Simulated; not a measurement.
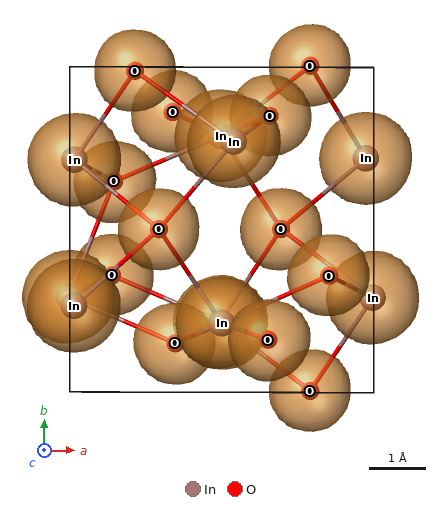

Figure 1: In$_{8}$O$_{11}$. Isosurface of the valence charge density (pseudo) at 1 e/Å³ (orange), seen along the c axis. Sticks mark near contacts.

Space group P1; a generated structure, not necessarily the stable one.

Method: DFT PBE, scalar-relativistic, plane waves, PAW.

Core electrons are frozen (PAW), and the valence fields are smoothed inside the atomic spheres.

**What does this surface tell about the bonding?**

At this value the density breaks into separate islands; it holds about 70 % of the electrons treated as valence (semicore included). It bridges none of the near contacts. It is pinched off along the sampled In–O (2.11 Å), In–O (2.15 Å), In–O (2.19 Å) and In–O (2.23 Å) contacts. On the grid the lowest density along these lines, outside the cores, is 0.58 e/Å³ (In–O, 2.11 Å), 0.53 e/Å³ (In–O, 2.15 Å), 0.49 e/Å³ (In–O, 2.19 Å) and 0.45 e/Å³ (In–O, 2.23 Å).

Cost: the PBE single point behind this (19 atoms in its input) took 55 s of wall time on 4 threads of Intel Xeon 6975P-C (Granite Rapids), with a peak memory of 1.6 GiB. The host was shared, and the program was a development build.
